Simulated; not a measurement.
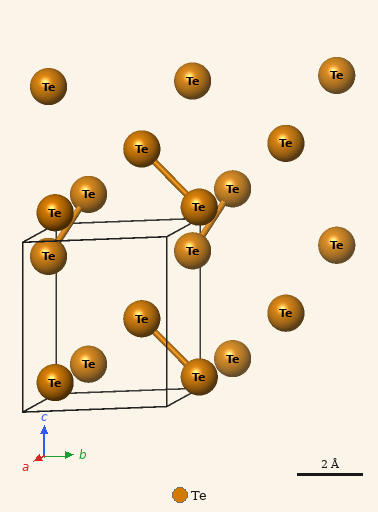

Starting structure of a crystal of Te (built on the trigonal type) (coarse preliminary run). A ball-and-stick model of the cell of the calculation, repeated 1 × 2 × 2 with one cell outlined, seen slightly off an axis.

Level of theory: DFT PBE, scalar-relativistic, plane waves, PAW.

The input:
```yaml
crystal:
  lattice:
    - [4.6986824466, 0.0, 0.0]
    - [-2.3493412233, 4.0691783631, 0.0]
    - [0.0, 0.0, 5.3308124611]
  atoms:
    - { symbol: Te, position: [0.2254, 0.0, 0.8333333333] }
    - { symbol: Te, position: [0.0, 0.2254, 0.1666666667] }
    - { symbol: Te, position: [0.7746, 0.7746, 0.5] }
basis:
  ecutwfc: 600
  ecutrho_ratio: 5
kpoints:
  mp_grid: { grid: [6, 6, 4] }
hamiltonian:
  xc: pbe
scf:
  occupations: { method: gaussian, width: 0.05 }
output:
  forces: true
  stress: true
  eigenvalues: true
relax:
  f_tol: 0.03
  max_steps: 60
  cell: { stress_tol: 0.6 }
```

Q: Predict the outcome.

A: After 4 accepted moves (5 points after the start) the energy has fallen by 378 meV per atom. The largest force component goes from 3.5 to 0.00069 eV/Å. Pressure: 13.94 GPa at the start and 0.22 GPa at the end. The SCF was repeated once at an unchanged geometry on a basis and grid sized afresh for the cell, which shifted the energy by less than 0.05 meV per atom at most. The largest moves relative to the cell, 0.19 Å, are those of Te1, Te2 and Te3. Te3 goes along [−1 −1 0]. Cell: a = b 4.699 → 4.544 Å (−3.3 %), c 5.331 → 5.893 Å (+10.5 %). Volume +3.4 %. Near-neighbour distances that change, for instance: Te1–Te2 2.554 → 2.883 Å. The space group stays P3_121 (No. 152).

Step by step:

| step | E − E(0), meV/atom | largest force component, eV/Å | pressure, GPa | volume, Å³/atom | note |
| --- | --- | --- | --- | --- | --- |
| 0 | 0.00 | 3.5011 | 13.94 | 33.975 |  |
| 1 | -356.38 | 0.1186 | -0.47 | 36.715 |  |
| 2 | -370.75 | 0.2443 | 0.83 | 36.352 |  |
| 3 | -374.66 | 0.1191 | 0.26 | 36.366 |  |
| 4 | -378.04 | 0.0007 | 0.22 | 35.120 |  |
| 5 | -378.07 | 0.0007 | 0.22 | 35.120 | same geometry, new basis |

The structure at the end:

```
Te
1.0
     4.54377    0.00000    0.00000
    -2.27188    3.93502    0.00000
     0.00000    0.00000    5.89269
Te
3
Cartesian
  1.2182 0.0000 4.9106
  -0.6091 1.0550 0.9821
  1.6628 2.8800 2.9463
```

The end point in the same view:

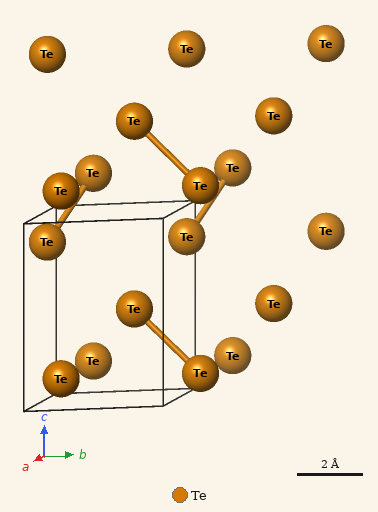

Cost: a run of the PBE cell relaxation behind this (3 atoms in its input) took 4.7 s of wall time on 8 threads (processor not recorded). The program was a development build.
